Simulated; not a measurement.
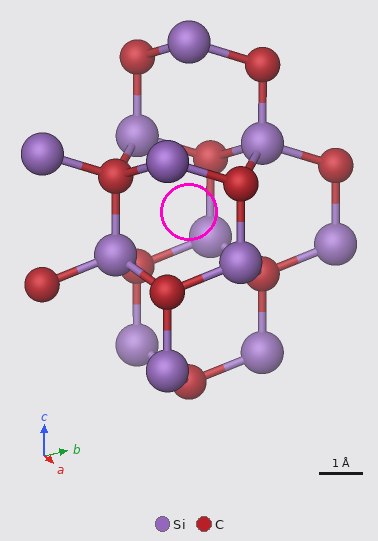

Perfect SiC. The picture is a ball-and-stick view of the atoms within 4.6 Å of one point, in a slice 4.2 Å thick across the line of sight, seen slightly off an axis.

All numbers below come from DFT, PBEsol, PAW, plane waves. Settings: plane-wave cutoff 420 eV; k-point mesh 1 × 1 × 1; mesh shifted by (0.25, 0.25, 0.25); collinear spin. Fermi-Dirac smearing of 0.01 eV. The axes drawn are those of the host's conventional cell.

An extra silicon atom is put between the host's atoms (an interstitial) at the ringed place, in charge state 0. The supercell has 96 sites, and the atoms are relaxed at the host's cell.

Q: Predict the relaxed surroundings of the defect.

A: The Si atom starts at a place that has, in the undisturbed host, about 6 C at 2.01 to 2.38 Å, 6 Si at 2.01 to 2.37 Å around it and ends with 3 C at 1.84 to 1.88 Å. Of the host's atoms, a silicon atom moves furthest from its site, by 0.25 Å. The Si atom itself moves about 0.41 Å from where it was put, the exact value depending on how a shift of the host is counted. The cell ends without a net magnetic moment.

The relaxed defect, seen from the same direction:

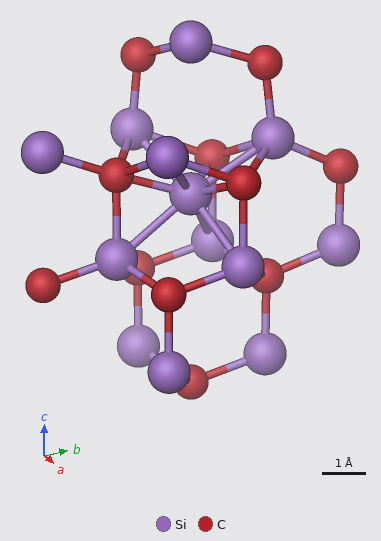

Cost: the PBEsol relaxation behind this (97 atoms in its input) took 19 s (wall time) on one NVIDIA GB300 GPU, with 8 threads of Arm Neoverse V2. Command: `dft run in.yaml --threads 8 --pin off --max-ram 118750MiB --runs-dir r --events-out ev --progress --plain --backend cuda --devices 0,`. The machine was shared, and the program was a development build.
